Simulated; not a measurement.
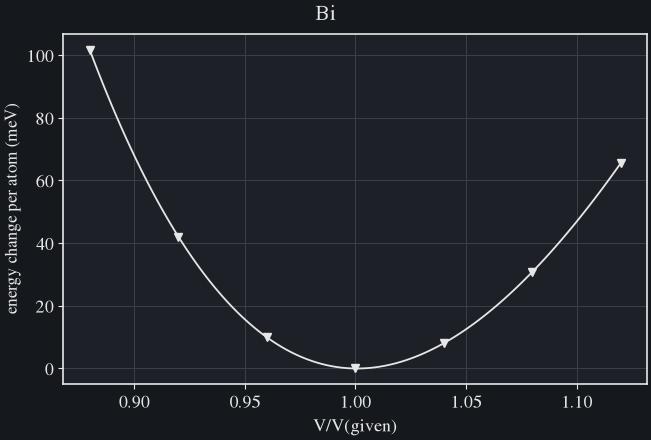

The figure shows the energy change per atom against V/V(given) for Bi, space group Im-3m (No. 229).

The given structure:
```
CELL_PARAMETERS angstrom
-1.95949 1.95949 1.95949
1.95949 -1.95949 1.95949
1.95949 1.95949 -1.95949
ATOMIC_POSITIONS crystal
Bi 0.00000 0.00000 0.00000
```

Method: plane-wave DFT, scalar-relativistic PAW made under PBE with cores redone for the functional, no dispersion; the given relaxed cell is scaled uniformly, energy at zero smearing counts from the unscaled cell, pressure at the given Fermi-Dirac smearing is positive in compression. Level: PBEsol, no spin polarisation.

```csv
setting,value
wave cutoff,420 eV
smearing width,0.1 eV
k mesh,13×13×13
```

V(given) is 30.09 Å³/atom.

From this curve and the settings, what does the calculation give for the pressure at the same points?

The pressure falls from 10.13 GPa at V/V(given) 0.88 to −5.30 GPa at 1.12, and changes sign near 1.00.

```tsv
V/V(given)	pressure (GPa)
0.88	10.13
0.92	5.96
0.96	2.65
1.00	-0.01
1.04	-2.17
1.08	-3.91
1.12	-5.30
```

Time and hardware: 7 timed runs behind this (PBEsol equation of state) needed 0.7 to 0.81 s of wall time each (median 0.74 s), on 2 threads of Arm Neoverse V2. The hosts were shared, so the times are rough. The program was a development build.
